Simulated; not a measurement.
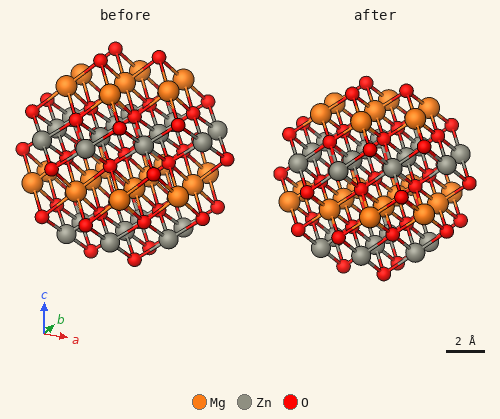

The structure of a crystal of MgZnO2 (built on the LiGaO2-166 type type) before (left) and after (right) a relaxation, at one scale.

The picture is a ball-and-stick view of the atoms within 5.8 Å of the atom that moves most (axes of the conventional cell (3 times the calculation's cell)), seen slightly off an axis. Lengths and directions refer to the drawn axes.

These are results of DFT, PBEsol, plane waves, PAW, not measurements.

The input:
```yaml
crystal:
  lattice:
    - [1.62585473, 0.93868767, 5.38352109]
    - [-1.62585473, 0.93868767, 5.38352109]
    - [0.0, -1.87737534, 5.38352109]
  atoms:
    - { symbol: Mg, position: [0.0, 0.0, 0.0] }
    - { symbol: Zn, position: [0.5, 0.5, 0.5] }
    - { symbol: O, position: [0.758523, 0.758523, 0.758523] }
    - { symbol: O, position: [0.241477, 0.241477, 0.241477] }
kpoints:
  mp_grid: { grid: [8, 8, 8] }
hamiltonian:
  xc: pbesol
scf:
  occupations: { method: fermi_dirac, width: 0.03 }
relax:
  f_tol: 0.01
  cell: {}
  max_steps: 120
```

Launched with:
```bash
dft run input.yaml --threads 2 --pin off --max-ram 20275MiB --backend cpu --events-out ev --progress --plain --runs-dir out
```

What changed between the two?

Answer. After 7 accepted moves (9 points after the start) the energy has fallen by 1.329 eV per cell of the calculation. Largest force component: 1.3 eV/Å at the start, 0.00029 eV/Å at the end. The pressure goes from −23.63 to −0.02 GPa. At 2 points the geometry stayed and the basis and grid were re-selected for the new cell (energy shift of 15.7 meV per cell of the calculation at most each time). The largest moves relative to the cell, 0.15 Å, are those of O3 and O4. O3 goes along −c. Mg and Zn stay in place. The volume changes by −22.7 %, with a = b 3.252 → 3.006 Å (−7.6 %), c 16.151 → 14.610 Å (−9.5 %). Some distances before and after: Mg1–O3 2.393 → 2.103 Å, Zn2–O3 2.233 → 2.137 Å. Among the angles between lasting bonds that change: O3–Mg1–O3 85.6° → 91.3°, Mg1–O4–Mg1 85.6° → 91.3°, O3–Mg1–O4 94.4° → 88.7°. The space group stays R-3m (No. 166).

The PBEsol relaxation behind this (4 atoms in its input) took 11 s (wall time) on 2 threads of AMD EPYC 7R13 (Zen 3), with a peak memory of 0.61 GiB. The host was shared, so the time is rough. The program was a development build.
